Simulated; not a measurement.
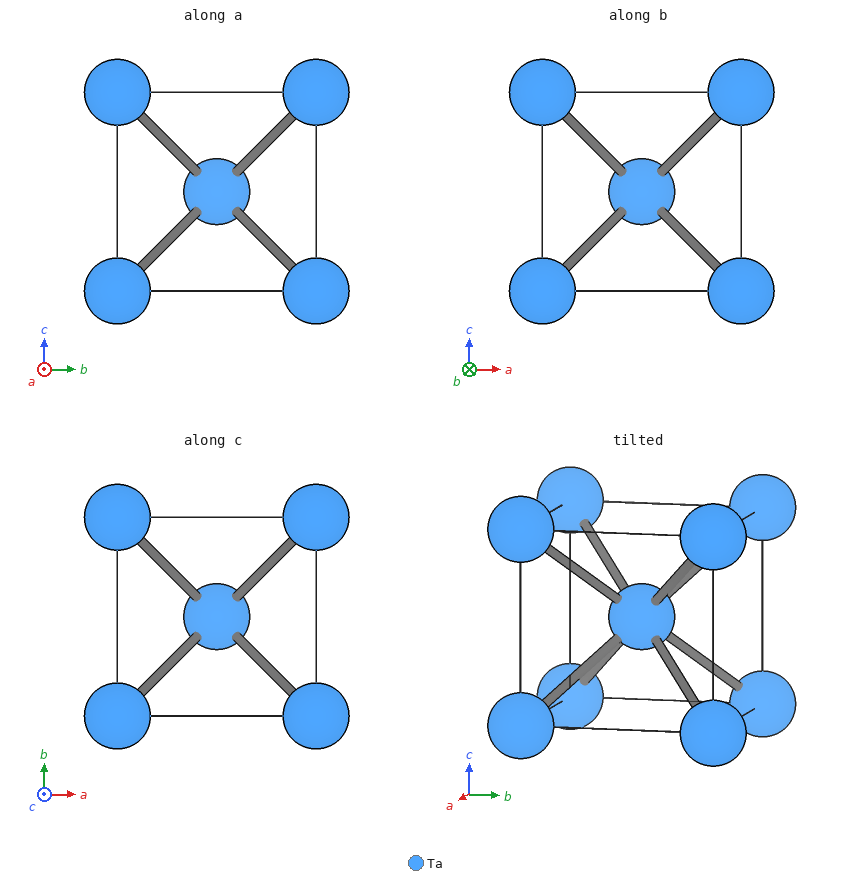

The image is a ball-and-stick drawing of a crystal, viewed along the a axis, along the b axis, along the c axis and slightly off an axis. Atoms at the boundary of the conventional unit cell (the box) are drawn once for each face, edge or corner they touch.

Lattice parameters: a = 3.321 Å, b = 3.321 Å, c = 3.321 Å, α = 90.00°, β = 90.00°, γ = 90.00°.

### Give the structure in the form of a table of Wyckoff sites.

Space group Im-3m (No. 229).
| atom | site | x | y | z |
| --- | --- | --- | --- | --- |
| Ta | 2a | 0.0000 | 0.0000 | 0.0000 |

The structure comes from a structure type filled with this element by a generator (whether the element takes this form wasn't checked). Earlier steps of the study may have refined or changed the cell and positions. It went into a calculation with the program.

At this level of theory the cell isn't at rest (stretched, at -12 GPa), so its distances can differ from those at equilibrium, the more so the softer the solid.

The run behind this took 2.1 s (wall time) on one thread (processor not recorded). The program was a development build.
